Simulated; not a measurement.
System: CsO.

Calculation: a formula put on the sites of a structure type, uncorrected energy per atom over the elements' standard states (H N O F Cl as gases), plane-wave PAW DFT, cell and atoms relaxed at 0 K and 0 GPa, spin start parallel or as listed, metals to 4 meV/atom. Level: PBE, collinear spin.

- wave cutoff: 420 eV

The names give the starting types; a cell can relax into another structure.

What does the calculation give for the formation energy of each starting structure type? The cases: nickel arsenide type; FeB type; NaTl (B32).

The lowest is FeB type, at −0.549 eV/atom; the next, nickel arsenide type, is 0.014 eV/atom higher. In rising order: FeB type (−0.549), nickel arsenide type (−0.535), NaTl (B32) (−0.084), in eV/atom. The volume per atom, in Å³, is 28.28 for nickel arsenide type, 25.85 for FeB type and 28.48 for NaTl (B32). The final space group number is 194 for nickel arsenide type, 62 for FeB type and 227 for NaTl (B32).

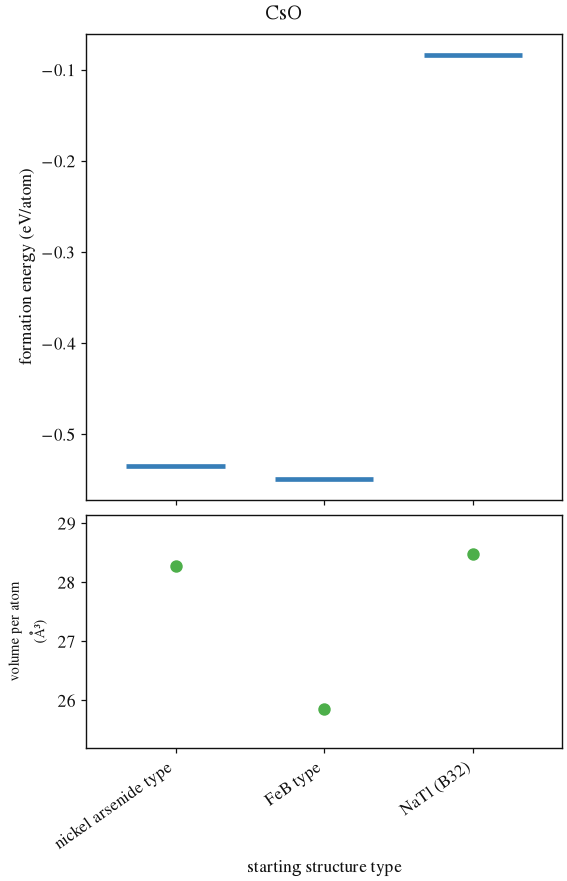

Limits of the calculation: a crossing between the sampled k points may be missed.

Run time: one of the runs behind this, the PBE cell relaxation (8 atoms in its input), took 4.4 min (wall time) on one thread of Arm Neoverse V2, with a peak memory of 1.1 GiB. The host was shared with other jobs. The program was a development build.
